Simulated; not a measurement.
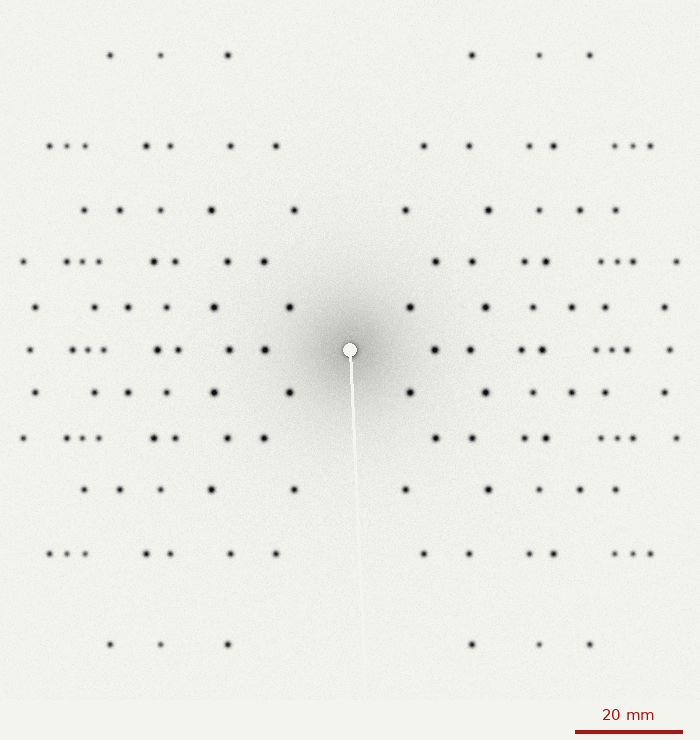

Simulated X-ray rotation photograph: Mo Kα radiation (λ = 0.7107 Å), cylindrical film of radius 57.3 mm unrolled, rotation axis vertical and normal to the beam, kinematic intensities without Lorentz or polarisation factors, the film spanning ±63° about the beam; spots down to d = 0.68 Å.

> Measure the layer lines and find the identity period along the axis.

The first layer line lies 8.0 mm from the equator, so tan ν = 0.140, sin ν = 0.139 and the period is λ/sin ν = 5.11 Å. Further lines follow at 16.6, 26.3, 38.4, 55.5 mm.

The crystal is PaC, space group Fm-3m (No. 225), a = 5.110 Å. Structure: the end point of a relaxation at fixed volume with DFT PBE+U, scalar-relativistic, plane waves, PAW; the starting structure was generated, so it need not be a known form of this composition.

> About which axis was it rotated?

About [001] (or an equivalent direction), whose length in the conventional cell is 5.110 Å.

Run time: the PBE+U fixed-volume relaxation behind this (2 atoms in its input) took 24 s of wall time on 2 threads (processor not recorded). The program was a development build.
